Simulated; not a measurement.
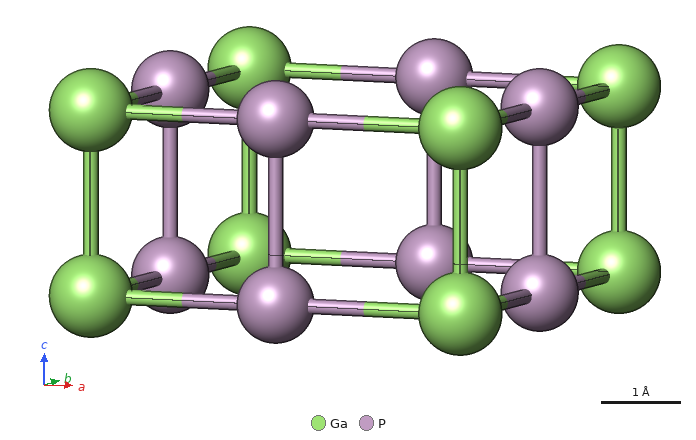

Ball-and-stick drawing of the structure, looking slightly off an axis. The lines enclose the conventional unit cell; boundary atoms appear with their images. Cell: a = 5.12 Å, b = 5.12 Å, c = 2.38 Å, α = 90.00°, β = 90.00°, γ = 90.00°.

The structure comes from a structure type filled with these elements by a generator (whether the compound takes this form wasn't checked). Earlier steps of the study may have refined or changed the cell and positions. The program was used for an electronic-structure calculation on it.

Q: Characterise what is shown.

A: The material is GaP₂. Space group: P4/mmm (No. 123). Lattice: primitive tetragonal. Content of the cell: 1 Ga, 2 P (Z = 1). About every Ga there are four P and two Ga in a distorted octahedral arrangement (about 2.6 Å to P, 2.4 Å to Ga). P is coordinated by two Ga and two P in a distorted square planar arrangement (about 2.6 Å to Ga, 2.4 Å to P). The bonds build a three-dimensional framework.

The calculation used an electronic-structure code, DFT PBE, scalar-relativistic, plane waves, PAW, with plane-wave cutoff 420 eV, the zone sampled with 10×10×20 points, Gaussian smearing of 0.1 eV, no spin polarisation.

Q: What is the band gap, if any?

A: No gap: in this calculation bands cross the Fermi level.

Q: What are the atomic charges by Bader's partition?

A: Ga +0.44 e; P -0.22 e.

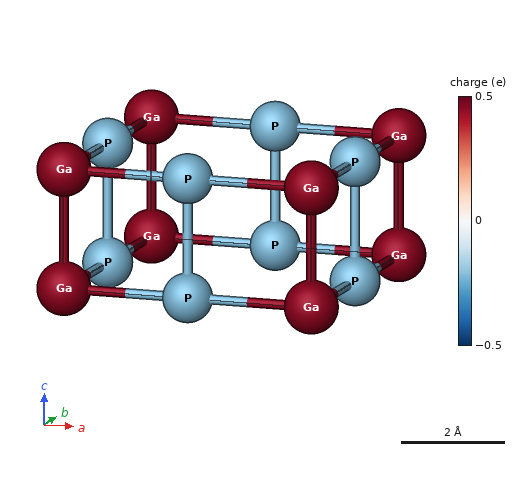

The atoms coloured by those charges. The run's cell of 3 atoms is drawn.

Q: Has the structure come to rest?

A: Yes. All forces vanish to within 0.01 eV/Å. The pressure is 0.0 GPa, close to zero.

Run time: the PBE single point behind this (3 atoms in its input) took 54 s on one thread of Arm Neoverse V1, with a peak memory of 0.54 GiB. Launch command: `dft run input.yaml --threads 1 --pin off --max-ram 2560MiB --backend cpu --events-out ev --progress --plain --runs-dir out`. The host was shared, so the time is rough. The program was a development build.
